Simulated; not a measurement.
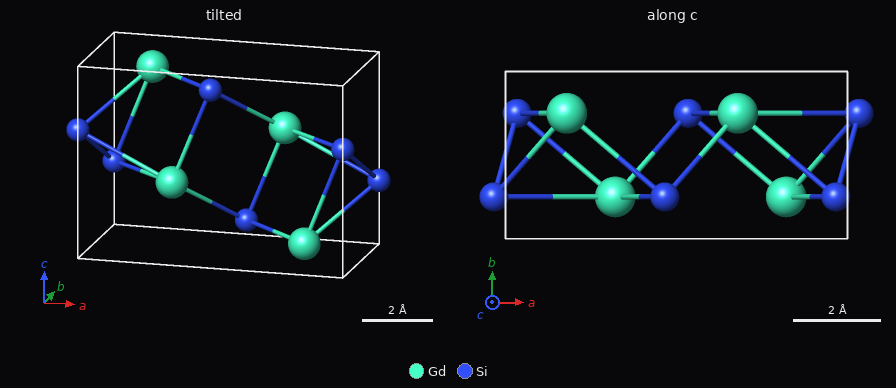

Crystal structure, ball-and-stick style, seen slightly off an axis and along the c axis. The edges of the conventional unit cell are marked. Cell: a = 7.95 Å, b = 3.89 Å, c = 5.76 Å, α = 90.00°, β = 90.00°, γ = 90.00°.

Provenance: a structure type known for this compound. Earlier steps of the study, as a rule a relaxation of our own, may have changed the cell and positions, so they can lie some per cent off the listed ones. A calculation with the program used it as input.

**Give a description of the structure.**

It has the composition GdSi. It is primitive orthorhombic, space group Pnma (No. 62). With Z = 4, the cell contains 4 Gd, 4 Si. About every Gd there are seven Si at about 3.0 to 3.1 Å. Each Si has seven Gd and two Si (about 3.0 to 3.1 Å to Gd, 2.5 Å to Si). The bonds build a three-dimensional framework.

Computational set-up: DFT r2SCAN, scalar-relativistic, plane waves, PAW, a 500 eV plane-wave basis, a 4×8×6 mesh of k-points, Gaussian smearing of 0.05 eV, collinear spins.

**Which atoms carry magnetic moments in this run, and how do they order?**

The state reached is ferromagnetic. Sizes: Gd 7.2 μB; net moment 30.5 μB in the run's cell of 8 atoms.

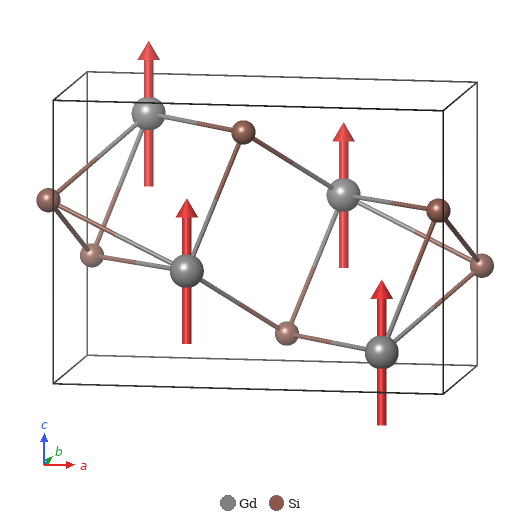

Site moments above 0.25 μB as arrows, small induced ones on non-metal atoms left out (red along the largest or up, blue against, purple across). The run's cell of 8 atoms is drawn, so axes and origin can differ from the first picture.

**Metal or not?**

A metal: bands cross the Fermi level.

**What does a Bader analysis give?**

Gd +1.30 e; Si -1.30 e.

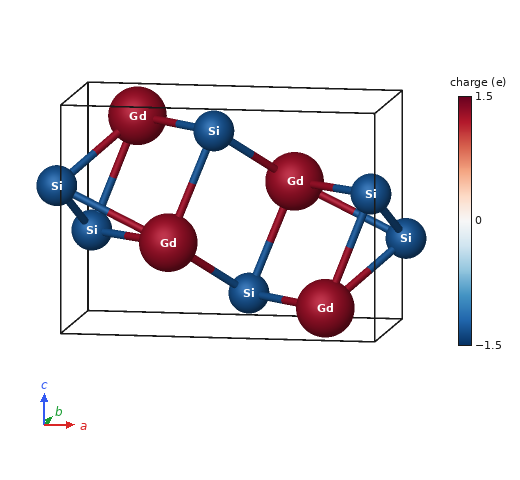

The atoms coloured by those charges. The run's cell of 8 atoms is drawn, so axes and origin can differ from the first picture.

**Has the structure come to rest?**

Yes. The largest force is 0.01 eV/Å. The pressure is 0.1 GPa, close to zero.

Timing: the run behind this (8 atoms in its input, 3 SCF iterations) took 1.9 min of wall time on 4 threads of Intel Xeon 6975P-C (Granite Rapids), with a peak memory of 3.4 GiB. Command: `dft run input.yaml --threads 4 --pin off --max-ram 8192MiB --backend cpu --events-out ev --progress --plain --runs-dir out`. The host was shared, and the program was a development build.
